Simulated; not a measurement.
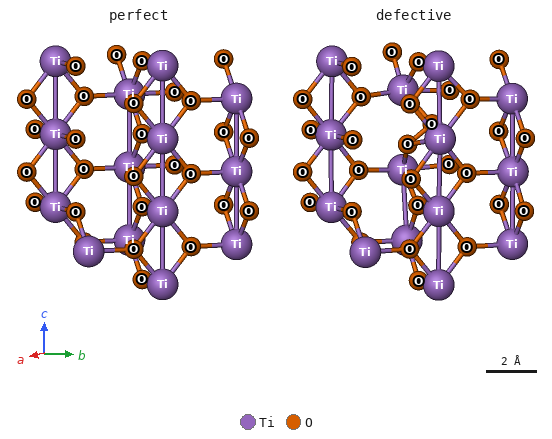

Left: perfect TiO$_{2}$. Right: the same region with one point defect, after relaxing the atoms in a supercell of 72 sites. A ball-and-stick model of the atoms within 5.4 Å of one point, in a slice 5.0 Å thick across the line of sight, seen slightly off an axis.

Method: DFT, PBEsol, PAW, plane waves. Set-up: plane-wave cutoff 420 eV; k-point mesh 1 × 1 × 1; mesh shifted by (0.25, 0.25, 0.25); collinear spin. Fermi-Dirac smearing of 0.01 eV. A uniform background neutralises the charged cell. The axes drawn are those of the host's conventional cell.

Question: What kind of defect was made?

Answer: An extra oxygen atom is put between the host's atoms (an interstitial).

The charge state of the cell is +1.

Question: What does the relaxation do around it?

Answer: The O atom starts at a place that has, in the undisturbed host, about 1 O at 1.29 Å around it and ends with 1 O at 1.33 Å. Of the host's atoms, an oxygen atom moves furthest from its site, by 0.68 Å. The O atom itself moves about 0.99 Å from where it was put, the exact value depending on how a shift of the host is counted. The cell's net moment is 1.00 μB.

Limits of the set-up: the cell is charged, on a uniform background, and energies carry no finite-size correction.

The PBEsol relaxation behind this (73 atoms in its input) took 34 s (wall time) on one NVIDIA GB300 GPU, with 8 threads of Arm Neoverse V2. The command was `dft run in.yaml --threads 8 --pin off --max-ram 118750MiB --runs-dir r --events-out ev --progress --plain --backend cuda --devices 0,`. The machine was shared with other jobs. The program was a development build.
